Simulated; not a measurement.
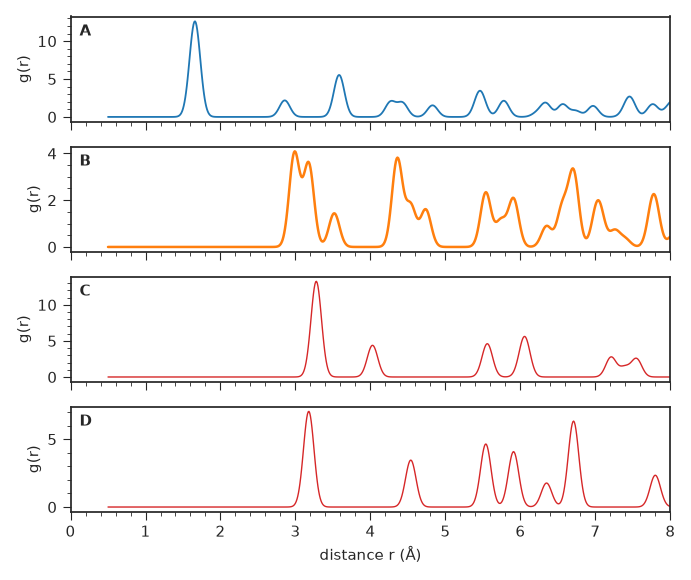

Element-resolved g(r), computed from the atomic positions of Rb2H4Pd, each distance broadened by a Gaussian of σ = 0.07 Å. Structure used: coordinates from a relaxation (final pressure about 20 GPa) with DFT, PAW plane waves, pbe; the starting structure was generated, so it need not be a known form of this composition.

```xyz
14
Lattice="4.5366 0.0000 0.0000 0.0000 10.9158 0.0000 0.0000 0.0000 3.1755" Properties=species:S:1:pos:R:3 pbc="T T T"
Pd    2.2683    0.0000    0.0000
H     0.0000    7.1064    0.0000
H     2.2683    9.2673    0.0000
H     0.5876    0.0000    0.0000
H     3.9490    0.0000    0.0000
Rb    2.2683    7.2157    1.5877
Rb    0.0000    9.1581    1.5877
Pd    0.0000    5.4579    0.0000
H     2.2683    1.6485    0.0000
H     0.0000    3.8094    0.0000
H     2.8560    5.4579    0.0000
H     1.6807    5.4579    0.0000
Rb    0.0000    1.7577    1.5877
Rb    2.2683    3.7002    1.5877
```

The panels are unlabelled. Name the pair for each.

panel A is Pd–H (first distance 1.65 Å); panel B is Rb–Rb (first distance 2.99 Å); panel C is Pd–Rb (first distance 3.28 Å); panel D is Pd–Pd (first distance 3.18 Å).

Give the first two coordination shells of each pair (distances closer than 0.12 Å counted as one shell; neighbours averaged over all atoms of the first element).

```csv
pair,first shell (Å),neighbours in it,second shell (Å),neighbours in the second
Pd–H,1.65–1.68,4 H per Pd,2.86,2
Rb–Rb,2.99,2 Rb per Rb,3.18,2
Pd–Rb,3.28,8 Rb per Pd,4.03,4
Pd–Pd,3.18,2 Pd per Pd,4.54,2
```

The run behind this (14 atoms in its input) needed 12 min (wall time) on 2 threads (processor not recorded). Launch command: `dft run input.yaml --threads 2 --pin off --max-ram 4096MiB --backend cpu --events-out ev --progress --plain --runs-dir out`. The program was a development build.
